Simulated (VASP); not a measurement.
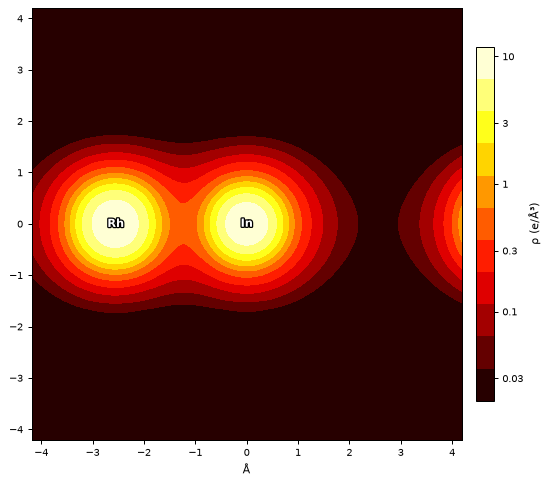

*InRh. Valence electron density on the (110) plane of the calculation cell, a cut from vacuum to vacuum.*

Level of theory: VASP, Kohn-Sham DFT of a periodic cell, PBEsol with D3(BJ), spin-orbit coupling, VASP PAW PBE potentials, recommended.

Core electrons are frozen (PAW), and the valence fields are smoothed inside the atomic spheres.

Q: Read the bonding off the picture.

A:
- Atoms in the plane: In and Rh.
- In–Rh (2.56 Å): the density is about 0.45 e/Å³ at the midpoint.
- The density dies away to nearly zero in the vacuum.

Timing: the VASP run behind this took 11 min on one MPI rank of Intel Xeon 6975P-C (Granite Rapids). The command was `mpirun -np 1 vasp_ncl > vasp.out`. The host was shared, so the time is rough.
